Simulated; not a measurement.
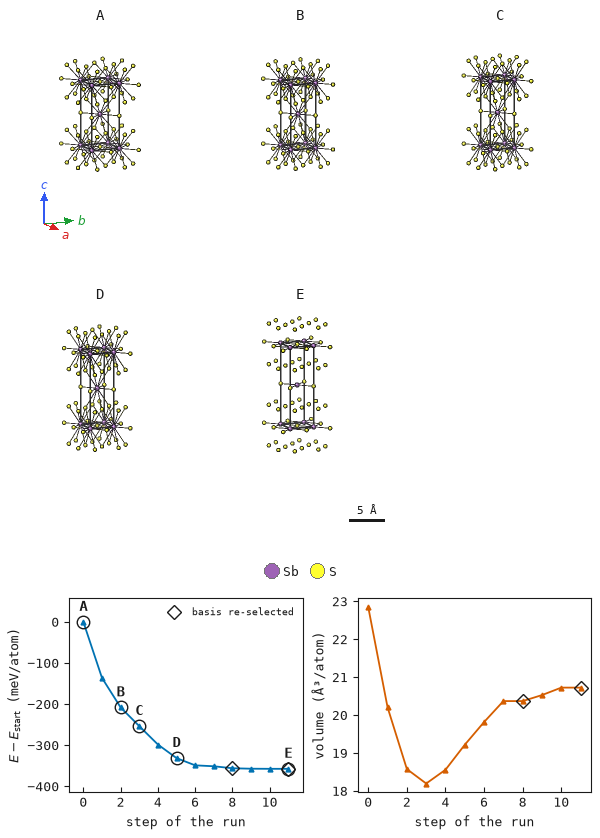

Frames of a relaxation of a crystal of SbS3 (built on the TiAl3 (D0_22)_139 type) (coarse preliminary run), marked on the history of the run. Style: ball-and-stick. Shown: the conventional cell (2 times the calculation's cell), slightly off an axis. Lengths and directions refer to the drawn axes.

Case: TiAl3 (D0_22) type (I4/mmm, No. 139).

All numbers below come from DFT PBE, scalar-relativistic, plane waves, PAW. (plane-wave cutoff 420 eV; k-point mesh 6 × 6 × 6; occupations gaussian; smearing width 0.1 eV; no spin polarisation; cell and atoms relaxed; force threshold 0.04 eV/Å; at most 70 steps)

**What happens along the run?**

After 9 accepted moves (11 points after the start) the energy has fallen by 357 meV per atom. All forces vanish by symmetry, so only the cell relaxes. The pressure goes from −9.48 to −0.08 GPa. At 2 points the geometry stayed and the basis and grid were re-selected for the new cell (energy shift of 4.8 meV per atom at most each time). No atom moves by more than 0.005 Å relative to the cell. The drawn cell changes as follows: a = b 4.341 → 3.701 Å (−14.7 %), c 9.697 → 12.105 Å (+24.8 %); the volume changes by −9.3 %. Near-neighbour distances that change, for instance: S–Sb 3.070 → 2.617 Å, S–S 3.070 → 2.617 Å, S–Sb 3.254 → 3.547 Å. The space group stays I4/mmm (No. 139). Energy changes below include the shifts from bases selected anew. From step 0 to 2: volume −18.7 %, energy −208 meV per atom. From step 2 to 3: volume −2.0 %, energy −45.5 meV per atom. From step 3 to 5: volume +5.6 %, energy −77.7 meV per atom. From step 5 to 11: volume +7.8 %, energy −26.1 meV per atom.

```csv
step,"E − E(0), meV/atom","pressure, GPa","volume, Å³/atom",note
0,0.00,-9.48,22.846,
1,-136.07,-4.31,20.206,
2,-207.82,1.74,18.579,
3,-253.27,4.56,18.198,
4,-297.95,3.93,18.562,
5,-331.00,2.13,19.221,
6,-348.62,1.25,19.821,
7,-350.87,-0.28,20.373,
8,-355.70,0.08,20.373,"same geometry, new basis"
9,-356.83,0.12,20.531,
10,-357.08,-0.08,20.728,
11,-357.12,-0.08,20.728,"same geometry, new basis"
```

Timing: the PBE cell relaxation behind this (4 atoms in its input) took 89 s on one thread of Intel Xeon Platinum 8259CL (Skylake/Cascade Lake), with a peak memory of 0.49 GiB. The command was `dft run input.yaml --threads 1 --pin off --max-ram 2560MiB --backend cpu --events-out ev --progress --plain --runs-dir out`. The host was shared, and the program was a development build.
